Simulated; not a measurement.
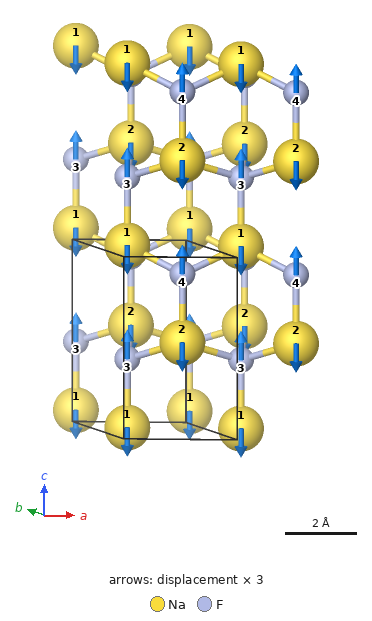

This is a relaxation of a crystal of NaF (built on the BeO-186 type type). The starting structure is drawn; blue arrows show the displacements (the part carried along by the change of the cell is left out), 3 times their true length.

A ball-and-stick model of the cell of the calculation, repeated 2 × 2 × 2 with one cell outlined, seen slightly off an axis.

These are results of DFT, PBEsol, plane waves, PAW, not measurements.

Input file:
```yaml
crystal:
  lattice:
    - [3.23857237, 0.0, 0.0]
    - [-1.61928619, 2.80468595, 0.0]
    - [0.0, 0.0, 5.26005879]
  atoms:
    - { symbol: Na, position: [0.33333333, 0.66666667, 0.00016017] }
    - { symbol: Na, position: [0.66666667, 0.33333333, 0.50016017] }
    - { symbol: F, position: [0.33333333, 0.66666667, 0.37733983] }
    - { symbol: F, position: [0.66666667, 0.33333333, 0.87733983] }
kpoints:
  mp_grid: { grid: [9, 9, 4] }
hamiltonian:
  xc: pbesol
scf:
  occupations: { method: fermi_dirac, width: 0.03 }
relax:
  f_tol: 0.01
  cell: {}
  max_steps: 120
output:
  write_density: true
  write_potential: true
  elf: true
  volumetric_format: npy
```

Launched with:
```bash
dft run input.yaml --threads 2 --pin off --max-ram 2211MiB --backend cpu --events-out ev --progress --plain --runs-dir out
```

What happened in the run?

Answer. The largest moves relative to the cell, 0.28 Å, are those of Na1, Na2, F3 and F4. F3 goes along +c. By element the largest moves are F 0.28 Å, Na 0.28 Å. The drawn cell changes as follows: a = b 3.239 → 3.891 Å (+20.1 %), c 5.260 → 4.585 Å (−12.8 %); the volume changes by +25.8 %. Near-neighbour distances that change, for instance: Na1–F3 3.276 → 2.292 Å, Na1–Na1 3.239 → 3.891 Å, Na1–F3 (another image) 1.984 → 2.292 Å, Na1–F4 1.978 → 2.246 Å. New near contacts form: Na1–F3 (3.28 → 2.29 Å), Na2–F4 (3.28 → 2.29 Å). Bond angles that change, for instance: F3–Na1–F4 109.1° → 90.0°, Na1–F3–Na2 109.1° → 90.0°, F4–Na1–F4 109.9° → 120.0°. The space group (tolerance 0.01 Å) goes from P6_3mc (No. 186) to P6_3/mmc (No. 194). Over 16 accepted moves (21 points after the start) the energy falls by 1.153 eV per cell of the calculation. Largest force component: 0.029 eV/Å at the start, under 0.0001 eV/Å at the end. The pressure goes from 22.92 to 0.03 GPa. The line search rejected the trial step at point 12 of the run, counted from 0. At 4 points the geometry stayed and the basis and grid were re-selected for the new cell (energy shift of 0.156 eV per cell of the calculation at most each time).

The PBEsol relaxation behind this (4 atoms in its input) took 13 s on 2 threads of AMD EPYC 9R45 (Zen 5), with a peak memory of 0.42 GiB. The host was shared, and the program was a development build.
